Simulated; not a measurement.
## Band-structure calculation, with input and output: GaAs

System: GaAs (P6₃/mmc, 4 atoms in the cell).
Method: DFT PBE+D3(BJ), scalar-relativistic, plane waves, PAW, no spin polarisation.

The structure was made by a generator, so it may or may not be a known phase. Figures and captions count atoms from 1; the log counts them from 0 in places.

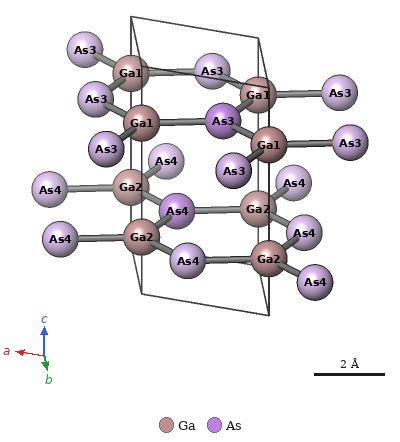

The structure as given in the input (ball-and-stick view of the cell of the calculation, seen at an oblique angle; neighbours outside the cell are drawn fainter; atoms are numbered from 1 in the order of the input). Near neighbours in the crystal (not all of them lie inside the picture): Ga has 3 As at 2.36 Å; As has 3 Ga at 2.36 Å.

### Summary

| quantity | value |
| --- | --- |
| outcome | converged |
| space group (tolerance 0.01 Å) | P6₃/mmc (194) |
| electrons treated | 56 |
| free energy | −17278.9340 eV |
| Fermi energy | 6.869 eV |
| gap on the k-point mesh | none (metallic) |
| pressure | 0.01 GPa |
| largest force (length of the vector) | under 0.001 eV/Å |
| hardware | 1 thread of Arm Neoverse N1, 98 GiB of memory available, shared host |
| wall time | 2.7 min |
| peak memory | 0.64 GiB |

### The input
```yaml
crystal:
  lattice:
    - [4.080160111, 0.0, 0.0]
    - [-2.0400800555, 3.5335223076, 0.0]
    - [0.0, 0.0, 7.0315408252]
  atoms:
    - { symbol: Ga, position: [0.0, 0.0, 0.75] }
    - { symbol: Ga, position: [0.0, 0.0, 0.25] }
    - { symbol: As, position: [0.3333333333, 0.6666666667, 0.75] }
    - { symbol: As, position: [0.6666666667, 0.3333333333, 0.25] }
basis:
  ecutwfc: 420
kpoints:
  mp_grid: { grid: [12, 12, 8] }
  band_path:
    path:
      - [[0.0, 0.0, 0.0], [0.5, 0.0, 0.0], [0.33333333, 0.33333333, 0.0], [0.0, 0.0, 0.0], [0.0, 0.0, 0.5], [0.5, 0.0, 0.5], [0.33333333, 0.33333333, 0.5], [0.0, 0.0, 0.5]]
      - [[0.5, 0.0, 0.5], [0.5, 0.0, 0.0]]
      - [[0.33333333, 0.33333333, 0.5], [0.33333333, 0.33333333, 0.0]]
    npoints: 14
hamiltonian:
  xc: pbe
  dispersion: d3bj
scf:
  occupations: { method: gaussian, width: 0.1 }
  n_extra_bands: 10
output:
  forces: true
  stress: true
  eigenvalues: true
  populations: true
  dos: { projected: true, de: 0.02, nscf_kmesh: { grid: [15, 15, 10] } }
  bader: true
  write_density: true
  write_potential: true
  elf: true
  volumetric_format: npy
```

Run as:
```bash
dft run input.yaml --threads 1 --pin off --max-ram 2560MiB --backend cpu --events-out ev --progress --plain --runs-dir out
```

### Log
```
scf.n_extra_bands = 10 over 28 filled bands (N_el = 56.0): the run solves 38 bands
Engine: dft, aarch64-unknown-linux-gnu
Pseudopotentials: kind: paw
Pseudopotential: Ga, paw, valence charge 13, recommended cutoff 420 eV (normal), Ga.paw
Pseudopotential: As, paw, valence charge 15, recommended cutoff 420 eV (normal), As.paw
Functional definition: PBE
  parameter kappa = 0.804
  parameter beta = 0.06672455060314922
  exchange = pbe_x(kappa = kappa, mu = beta*pi^2/3)
  correlation = pbe_c(beta = beta)
Crystal: 4 atoms, lattice volume = 101.376 Å³
Basis set: ecut = 420 eV, 1979 PW (Γ), exchange–correlation on 60×60×96 points (8 copies of the dense FFT grid, shifted against one another)
Bands: 38, of which v1, the nominal top of the filled ones, is band 28 counted from 1 (27 counted from 0)
Symmetry: 24 space group operations
Space group: P63/mmc (ITA 194), of the structure as read, at distance tolerance 4.7e-5 Å
k-points: 95 of 1152
Non-local potential: Ga, projectors of the file, l = 0: 2, l = 1: 2, l = 2: 3, l = 3: 1
Non-local potential: As, projectors of the file, l = 0: 2, l = 1: 2, l = 2: 3, l = 3: 1
PAW form: soft (Blöchl's): semilocal exchange-correlation on the pseudo side does not see the compensation charge
PAW one-centre angular grid: Ga, 590 points (default); XC on 64 Gauss nodes
PAW one-centre angular grid: As, 590 points (default); XC on 64 Gauss nodes
Initial density: superposition of atomic densities (neutral atoms: chi_scale 0, normalization atom), corrected by the library's trained network
Initial wavefunctions: pseudopotential atomic-orbital guess
Functional: x = pbe(κ = 0.804, μ = 0.2195149727645171), c = pbe(β = 0.06672455060314922)
SCF iter   1: F=—  HF=-17278.938060 eV  |F-HF|=—  |Δ(HF+E_count)|=         —  Δρ=3.31e-3  dr2=9.79e-3  ethr=1.77e-3  ⟨swp⟩=5.5  Hψ=14095  notcnv=0  defer=46
preconditioner: auto → LDOS  [metal: Δε(μ)=0.040 eV  Ē_g=16.045 eV  σ=0.100 eV  W_gap=0.22  n_scr=22 (ndim 8)  ℏωp=22.1 eV  f_vac=0.043  D(μ)=0.65/eV (n_scr^D=2)  β→1.0]
SCF iter   2: F=—  HF=-17278.935018 eV  |F-HF|=—  |Δ(HF+E_count)|=   3.04e-3  Δρ=1.43e-3  dr2=2.22e-3  ethr=1.75e-5  ⟨swp⟩=2.0  Hψ=6149  notcnv=0  defer=122
SCF iter   3: F=—  HF=-17278.934309 eV  |F-HF|=—  |Δ(HF+E_count)|=   7.08e-4  Δρ=6.29e-4  dr2=4.32e-4  ethr=3.96e-6  ⟨swp⟩=2.0  Hψ=4981  notcnv=0  defer=122
SCF iter   4: F=—  HF=-17278.933975 eV  |F-HF|=—  |Δ(HF+E_count)|=   3.34e-4  Δρ=8.49e-5  dr2=9.81e-6  ethr=7.71e-7  ⟨swp⟩=2.0  Hψ=4980  notcnv=0  defer=122
SCF iter   5: F=—  HF=-17278.933985 eV  |F-HF|=—  |Δ(HF+E_count)|=   1.01e-5  Δρ=3.59e-5  dr2=7.35e-7  ethr=1.75e-8  ⟨swp⟩=2.0  Hψ=5931  notcnv=0  defer=122
SCF iter   6: F=-17278.933985 eV  HF=-17278.933985 eV  |F-HF|=1.52e-8  |Δ(HF+E_count)|=   2.28e-7  Δρ=5.30e-6  dr2=2.15e-8  ethr=1.79e-10  ⟨swp⟩=12.8  Hψ=30849  notcnv=0
SCF 1 converged in 6 iterations: F = -17278.933985 eV  dr2 = 2.15e-8
  greatest PAW one-centre occupation: 0.999 electrons in one spin orbital (limit 2), on the As atom at site 3 (counted from 0), in its partial waves of l = 2
```

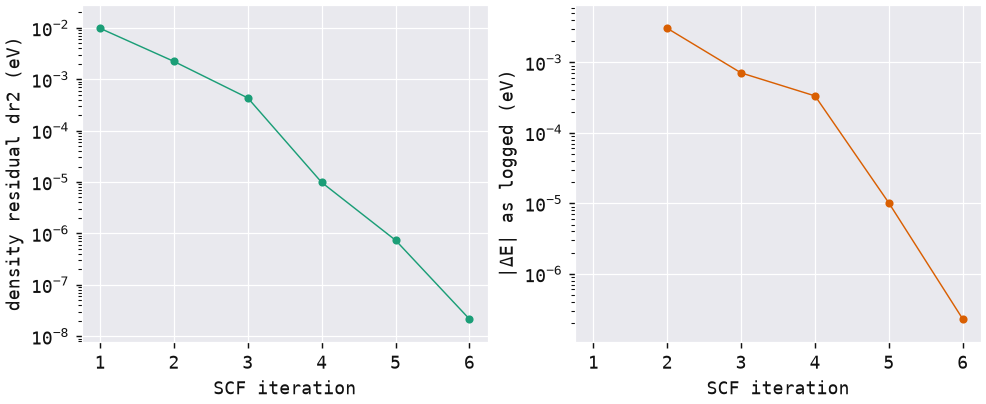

Convergence of the self-consistent field: density residual dr2 and size of the energy change against the SCF iteration. The residual falls at every step.

```
NSCF: frozen V_eff on 129 k-points
NSCF: frozen V_eff on 162 k-points
SCF converged after 6 iterations
Free energy (F): -17278.933985 eV
Harris-Foulkes:  -17278.933985 eV  (|F-HF|=1.52e-8)
Internal energy: -17278.930721 eV  (E = F + TS)
E sigma→0 (E₀):  -17278.932353 eV
Entropy (-TS):   -0.003264 eV (-0.816 meV/atom)
Fermi energy:    6.868593 eV
--- Per-component energies (eV) ---
  E_band       = -710.668677
  E_kinetic    = 436.027128
  E_local      = -8313.943358  (includes V_loc(G=0)·N_el)
  E_nonlocal   = -492.696448
  E_hartree    = 4144.457625
  E_xc         = -295.187551
  E_vxc        = -272.465262  (∫ρ·V_xc dr)
  E_paw        = -7646.999333  (= ΣΔE_a)
  E_vpaw       = -356.501453  (= ΣTr[D̂ρ^β])
  E_aug_tail   = -0.000230  (compensation charges beyond the density's cutoff)
  E_ewald      = -5109.434999
  E_disp       = -1.153555  (pairwise vdW)
  E_smearing   = -0.003264  (= −TS)
  E_closure    = 0.000000  (closes the sum)
  Σ components = -17278.933985   (vs F -17278.933985, Δ=0.00e0)
--- Forces (eV/Å), atoms counted from 1 ---
  atom   1  Ga    -0.00000000     0.00000000     0.00000000
  atom   2  Ga    -0.00000000    -0.00000000     0.00000000
  atom   3  As    -0.00000000    -0.00000000     0.00000000
  atom   4  As    -0.00000000     0.00000000     0.00000000
  max |Σ_I F_I| component: 1.16e-16 eV/Å
--- Stress (GPa, compression-positive) ---
        0.008950       0.000000      -0.000000
        0.000000       0.008950       0.000000
       -0.000000       0.000000       0.013111
  P = ⅓ Tr σ = 0.0103 GPa (0.103 kbar)
--- Band table (eV; the first three rows and the last of 95) ---
  k-point 0: bands = ["-28.4953", "-28.4953", "-28.4953", "-28.4953", "-28.3967", "-28.3967", "-28.3963", "-28.3963", "-28.3801", "-28.3800", "-8.5341", "-8.4993", "-8.4161", "-8.4161", "-8.4125", "-8.4125", "-8.3595", "-8.3595", "-8.3408", "-8.3408", "-5.4598", "-4.7540", "2.7628", "5.5057", "5.5057", "5.6067", "5.6067", "5.9493", "6.6610", "6.8048", "10.9399", "10.9399", "10.9594", "10.9594", "11.8920", "12.2057", "14.3313", "15.1535"]
  k-point 1: bands = ["-28.4953", "-28.4953", "-28.4953", "-28.4953", "-28.3967", "-28.3967", "-28.3963", "-28.3963", "-28.3801", "-28.3800", "-8.5327", "-8.5007", "-8.4160", "-8.4160", "-8.4127", "-8.4127", "-8.3588", "-8.3588", "-8.3416", "-8.3416", "-5.4370", "-4.7861", "2.8645", "5.5105", "5.5105", "5.6039", "5.6039", "5.8251", "6.6012", "6.7890", "10.9256", "10.9256", "10.9427", "10.9427", "11.9214", "12.3961", "14.1553", "15.2360"]
  k-point 2: bands = ["-28.4953", "-28.4953", "-28.4953", "-28.4953", "-28.3966", "-28.3966", "-28.3964", "-28.3964", "-28.3801", "-28.3800", "-8.5290", "-8.5044", "-8.4156", "-8.4156", "-8.4131", "-8.4131", "-8.3568", "-8.3568", "-8.3436", "-8.3436", "-5.3705", "-4.8746", "3.1587", "5.4200", "5.5240", "5.5240", "5.5956", "5.5956", "6.5440", "6.7448", "10.8917", "10.8917", "10.9033", "10.9033", "12.0137", "12.7062", "14.0877", "15.4525"]
  k-point 94: bands = ["-28.4953", "-28.4953", "-28.4952", "-28.4952", "-28.3968", "-28.3968", "-28.3967", "-28.3967", "-28.3789", "-28.3789", "-8.4787", "-8.4787", "-8.4180", "-8.4180", "-8.3656", "-8.3656", "-8.3629", "-8.3629", "-8.3558", "-8.3558", "-3.5008", "-3.5008", "-0.1639", "-0.1639", "2.5457", "2.5457", "6.5657", "6.5657", "8.4904", "8.4904", "11.9646", "11.9646", "12.0105", "12.0105", "13.3284", "13.3284", "14.3518", "14.3518"]
--- Löwdin populations: 4 sites ---
  site symbol       q [e]
     0     Ga     12.8990
     1     Ga     12.8990
     2     As     15.0461
     3     As     15.0461
  spilling = 0.001962 (of n_electrons = 56.000000)
--- Bader charges: 4 sites ---
  site symbol  charge [e]  shift [e]
     0     Ga      0.6448     0.0024
     1     Ga      0.6448     0.0024
     2     As     -0.6448     0.0024
     3     As     -0.6448     0.0024
  estimated error of the sums over rays = 6.3e-4 e
```

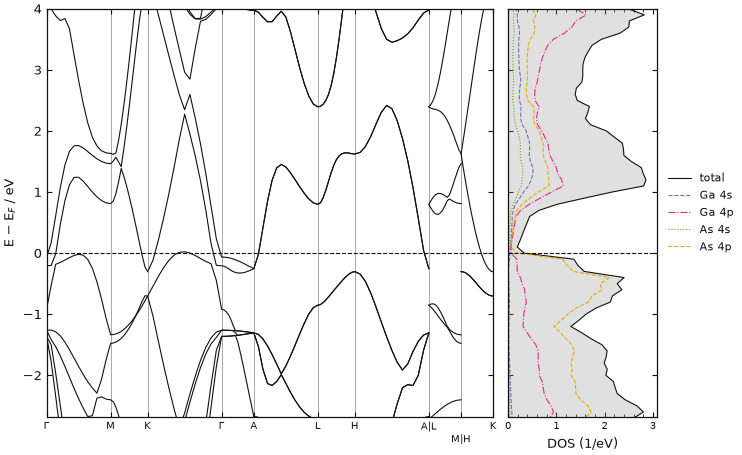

Band structure along Γ–M–K–Γ–A–L–H–A|L–M|H–K and density of states (projected on Löwdin-orthogonalised atomic shells), with energies from the Fermi level. Bands cross the Fermi level: a metal at this level of theory.

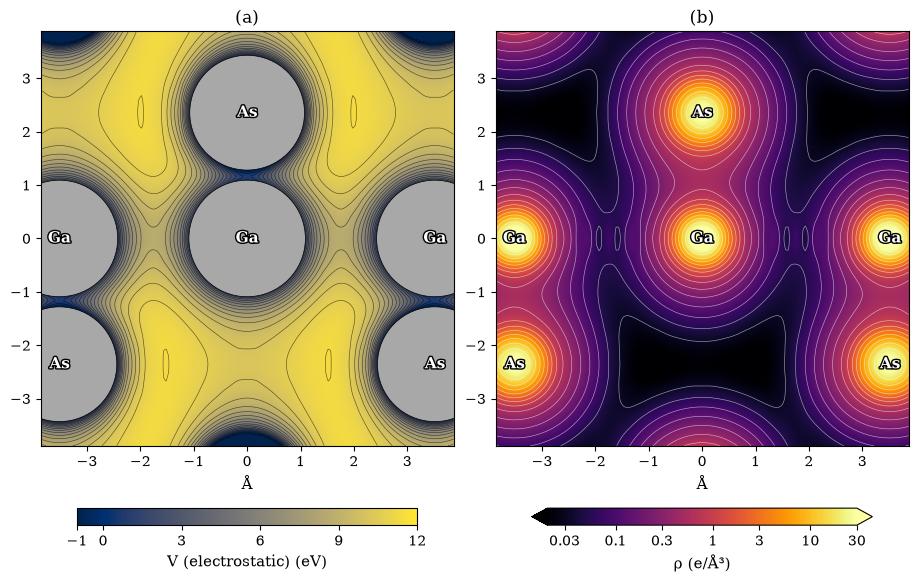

(a) electrostatic potential (local pseudopotential plus Hartree) felt by an electron; (b) valence electron density on the (110) plane of the conventional cell. Grey discs, where drawn, cover atomic cores. The plane passes through Ga and As nuclei. Ga–As (2.36 Å): ρ at the midpoint is about 0.56 e/Å³. Away from the nuclei the density in this plane falls to 0.02 e/Å³ at its lowest. Outside the cores the potential energy rises away from the atoms and is highest about 2.0 Å from the nearest atoms; outside the discs it spans about 12 eV, and its zero is arbitrary. In a PAW calculation such maps are meaningful between the atoms, not at the nuclei.

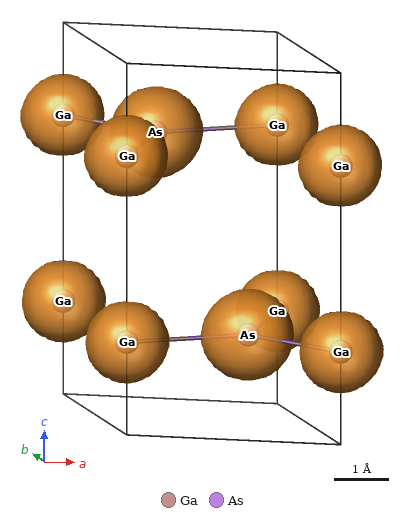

Isosurface of the valence charge density (pseudo) at 0.8 e/Å³ (orange), seen slightly off an axis. Sticks mark near contacts. The outline is the cell set on symmetry axes. At this value the density breaks into separate islands; it holds about 75 % of the electrons treated as valence (semicore included). It is pinched off along the Ga–As (2.36 Å) contacts. On the grid the lowest density along these lines, outside the cores, is 0.54 e/Å³ (Ga–As, 2.36 Å).
